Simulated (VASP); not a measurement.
```
Li Cl
1.0
     4.16187    0.00000    0.00000
    -2.08094    3.60429    0.00000
     0.00000    0.00000    5.23255
Li Cl
2 2
Direct
  0.33333 0.66667 0.25000
  0.66667 0.33333 0.75000
  0.66667 0.33333 0.25000
  0.33333 0.66667 0.75000
```

Space group P6₃/mmc; a generated structure, not necessarily the stable one.

Computed with Kohn-Sham DFT of a periodic cell, PBE, VASP PAW PBE potentials, recommended in VASP 6.6.1.

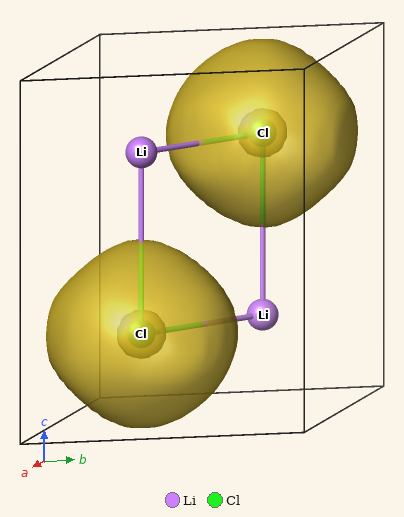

LiCl. Isosurface of the electron localisation function at 0.65 (yellow), seen slightly off an axis. Only the valence region is drawn (cores and ρ < 0.01 e/Å³ removed). Sticks mark near contacts.

In a PAW calculation such maps are meaningful between the atoms, not at the nuclei.

Where are the electrons localised?

Answer. The ELF exceeds this value in two regions wrapped around Cl (the valence shell of each), counted in one cell of 4 atoms. Any copies at cell faces, edges or corners count once.

Values along some short contacts:
Li–Cl (2.40 Å): the ELF peaks at about 0.90 in the valence shell of Cl, 0.9 Å from its nucleus, and falls to about 0 next to Li (a closed-shell, largely ionic contact). Li–Cl (2.62 Å): the ELF peaks at about 0.90 in the valence shell of Cl, 0.9 Å from its nucleus, and falls to about 0 next to Li (a largely ionic contact).

Does the calculation give a band gap?

Answer. It is gapped, with a Kohn–Sham gap of 5.7 eV on the k-point mesh, an upper bound to the gap of this method.

The PBE single point behind this (4 atoms in its input) took 17 s of wall time on one MPI rank of Intel Xeon Platinum 8488C (Sapphire Rapids). Launch command: `mpirun -np 1 vasp_std > vasp.out`. The host was shared with other jobs.
